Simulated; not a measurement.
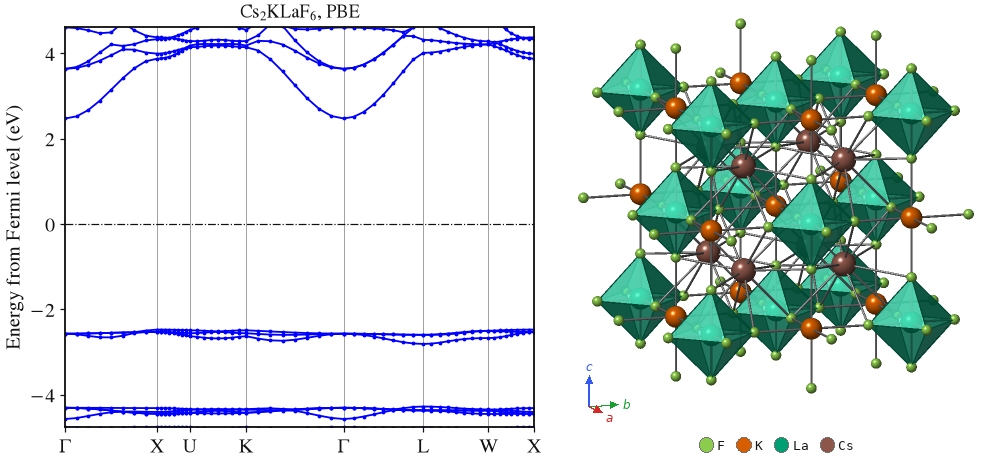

Band structure, beside the structure. Energies are counted from the Fermi level. The path runs straight from each named point to the next.

The input:

```
crystal:
  lattice:
    - [0.0, 4.730196, 4.730196]
    - [4.730196, 0.0, 4.730196]
    - [4.730196, 4.730196, 0.0]
  atoms:
    - { symbol: F, position: [0.785, 0.215, 0.215] }
    - { symbol: F, position: [0.215, 0.785, 0.215] }
    - { symbol: F, position: [0.215, 0.785, 0.785] }
    - { symbol: F, position: [0.785, 0.215, 0.785] }
    - { symbol: F, position: [0.215, 0.215, 0.785] }
    - { symbol: F, position: [0.785, 0.785, 0.215] }
    - { symbol: K, position: [0.5, 0.5, 0.5] }
    - { symbol: La, position: [0.0, 0.0, 0.0] }
    - { symbol: Cs, position: [0.25, 0.25, 0.25] }
    - { symbol: Cs, position: [0.75, 0.75, 0.75] }
  symmetry: { tolerance: 0.0003 }
kpoints:
  mp_grid: { grid: [5, 5, 5], shift: [0, 0, 0] }
  band_path:
    path:
      - [0.0, 0.0, 0.0]
      - [0.5, 0.0, 0.5]
      - [0.625, 0.25, 0.625]
      - [0.375, 0.375, 0.75]
      - [0.0, 0.0, 0.0]
      - [0.5, 0.5, 0.5]
      - [0.5, 0.25, 0.75]
      - [0.5, 0.0, 0.5]
    npoints: 8
magnetization:
  spin_polarized: false
scf:
  occupations: { method: methfessel_paxton, width: 0.1418 }
  lower_state_search: "off"
  max_iter: 200
hamiltonian:
  pseudopotentials: { kind: paw }
  xc: pbe
basis:
  ecutwfc: 420
  fft_grid_basis: typed
output:
  forces: true
  stress: true
  eigenvalues: true
  bader: true
  populations: true
  elf: true
  write_potential: true
  volumetric_format: npy
  dos:
    e_range: [-12, 8]
    de: 0.05
    projected: { site_lists: { Cs: [Cs], F: [F], K: [K], La: [La] } }
checkpoint:
  read: saved_state
```

Q: What does the band structure say about the gap?

A: The bands leave a gap. The gap along this path is 4.95 eV and indirect, from the valence-band top at X to the conduction-band bottom at Γ; the smallest direct gap is 5.04 eV, at Γ.

Q: How many bands meet at the valence-band top?

A: The top valence level at X is a single band, not degenerate (spin aside). The next level lies only 0.06 eV lower.

Q: What are the direct gaps at X, W and L?

A: The direct gaps are 6.35 eV at X, 6.71 eV at W and 6.61 eV at L.

The structure was built from a prototype or by substitution, so it need not be a known phase. The atoms aren't at rest in this cell (largest force 6.3 eV/Å), so the relaxed material can differ. The cell is at 19 GPa in this functional.

Run time: the run behind this (10 atoms in its input) needed 1.7 min of wall time on one thread (processor not recorded). The program was a development build.
